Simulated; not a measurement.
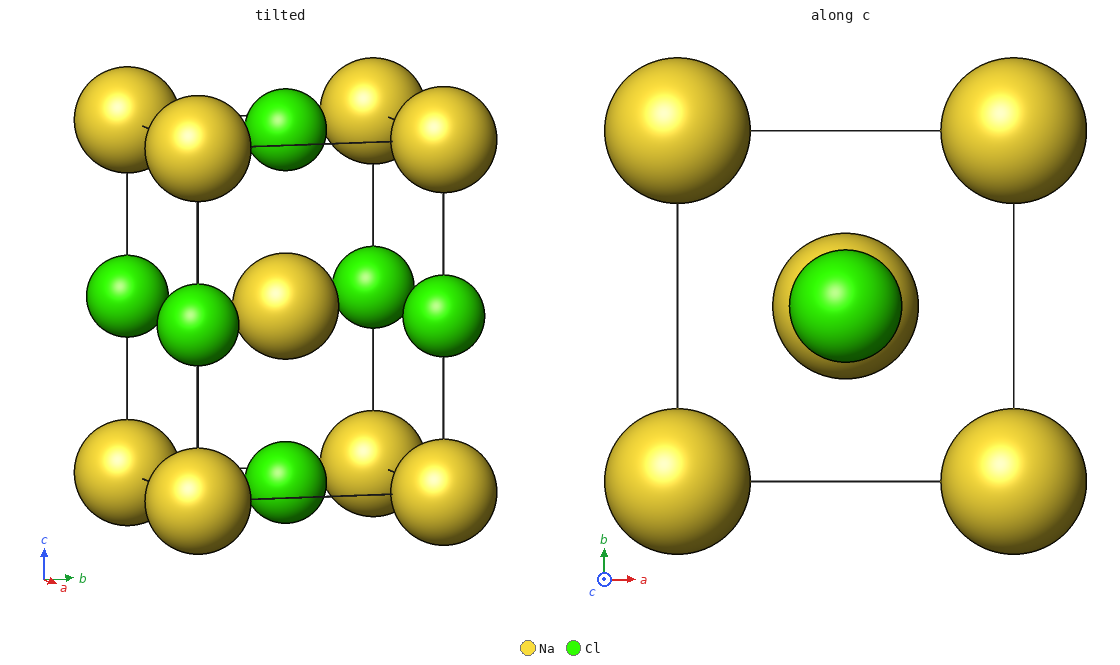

The image is a spheres-only drawing of a crystal, viewed slightly off an axis and along the c axis. The conventional unit cell is outlined; an atom on or near a face, edge or corner is repeated at each equivalent position.

NaCl, space group Immm (No. 71), a = 3.879 Å, b = 4.048 Å, c = 5.605 Å, α = 90.00°, β = 90.00°, γ = 90.00°. The model was built from a structure type filled with these elements by a generator (whether the compound takes this form wasn't checked). The cell was then strained or its atoms displaced on purpose. It was the input of a calculation with the program.

This one geometry was computed with an electronic-structure code (DFT, plane waves, PAW) at three levels of theory: HSE06, r2SCAN and PBE. It was relaxed with r2SCAN and then strained.

How does the band gap change with the level of theory?

Answer. PBE: a gap of 5.09 eV, direct; r2SCAN: a gap of 5.88 eV, direct; HSE06: a gap of 6.47 eV, direct.

Collect the results in a table.

Answer.
| level | cutoff (eV) | k-mesh of the run's cell | gap (eV) | pressure (GPa) |
| --- | --- | --- | --- | --- |
| HSE06 | 420 | 6×6×6 | 6.47 | 0.7 |
| r2SCAN | 500 | 8×8×8 | 5.88 | 0.0 |
| PBE | 420 | 8×8×8 | 5.09 | 1.3 |

Gaps are taken on the k-mesh, the band path or extra points of each run.

Wall times with 2 atoms in the input: PBE single point, 1.1 s; r2SCAN single point, 2.1 s; HSE06 single point, 22 s. They ran on 4 threads of Arm Neoverse V1. Launch command: `dft run input.yaml --threads 4 --pin off --max-ram 3686MiB --backend cpu --events-out ev --progress --plain --runs-dir out`. Each time covers all that its run computed. The hosts were shared with other jobs. The program was a development build.
